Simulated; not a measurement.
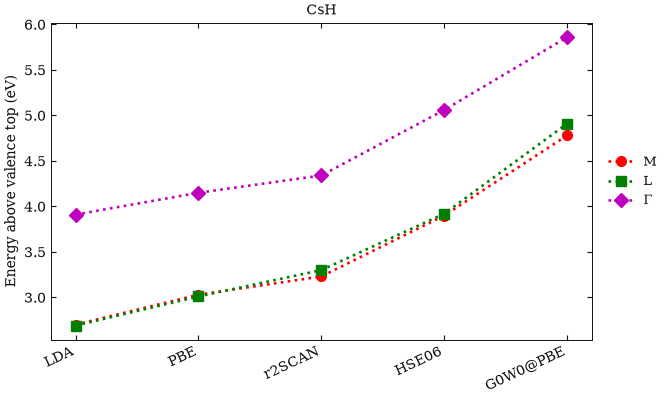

Lowest conduction level at each named k point, counted from the valence-band top at H, by several methods on one cell of CsH (wurtzite type before relaxing), space group P6_3/mmc (No. 194), 4 atoms in the cell, relaxed with r2SCAN; a = 5.339 Å, c = 6.352 Å (hexagonal axes). All runs are without spin-orbit coupling and carry no moments. In some of the methods the smallest gap lies off these points.

Does G0W0@PBE shift these levels rigidly from PBE?

Answer. The shifts are +1.75 eV at M, +1.90 eV at L and +1.71 eV at Γ, and at points that aren't plotted +1.76 eV (K) and +1.83 eV (H): over the named points that both runs hold, a spread of 0.19 eV on a mean of 1.79 eV, so one shift describes them well.

How do the methods rank at M?

Answer. From low to high: LDA 2.70, PBE 3.03, r2SCAN 3.23, HSE06 3.90, G0W0@PBE 4.78 eV.

| method | program | M (eV) | L (eV) | Γ (eV) |
| --- | --- | --- | --- | --- |
| LDA | unnamed code | 2.70 | 2.69 | 3.91 |
| PBE | unnamed code | 3.03 | 3.01 | 4.15 |
| r2SCAN | unnamed code | 3.23 | 3.30 | 4.34 |
| HSE06 | unnamed code | 3.90 | 3.92 | 5.06 |
| G0W0@PBE | unnamed code | 4.78 | 4.91 | 5.86 |

Settings. LDA: built-in PAW set, 6×6×4 k mesh, 420 eV cutoff, fixed occupations. PBE: built-in PAW set, 6×6×4 k mesh, 420 eV cutoff, Fermi-Dirac smearing of 0.02 eV. r2SCAN: built-in PAW set, 6×6×4 k mesh, 500 eV cutoff, fixed occupations. HSE06: built-in PAW set, 6×6×4 k mesh, 420 eV cutoff, fixed occupations. G0W0@PBE: PBE, built-in PAW set, 6×6×2 k mesh, 420 eV cutoff, fixed occupations, G0W0 with empty bands 589, screening cutoff 140 eV and frequency treatment contour deformation.

Spin-orbit coupling is left out, which matters for Cs. The usual form of CsH is rocksalt. LDA, r2SCAN and HSE06: the PAW data sets were made with another functional. LDA, GGA and most meta-GGA functionals understate gaps. G0W0@PBE: the k mesh is coarse, so the values aren't converged. Over all k points computed the smallest gap is 2.65 eV in LDA, 2.94 eV in PBE and 3.84 eV in HSE06. The GW values are at finite bands, cutoffs and mesh, short of the basis limit.

Timing: 5 timed runs behind this (inputs of 4 atoms) took 1 s to 11 min of wall time each (median 2.3 s), on 2 to 4 threads of Arm Neoverse V2 or Intel Xeon Platinum 8488C (Sapphire Rapids), where recorded. Of these: PBE single point, 1 s on 4 threads; r2SCAN single point, 2.1 s on 4 threads; LDA single point, 2.3 s on 2 threads; HSE06 single point, 95 s on 4 threads. Launch command of the longest: `dft run input.yaml --threads 2 --pin off --max-ram 3686MiB --backend cpu --events-out ev --progress --plain --runs-dir out`. This isn't a like-for-like benchmark. Some hosts were shared with other jobs. The program was a development build.
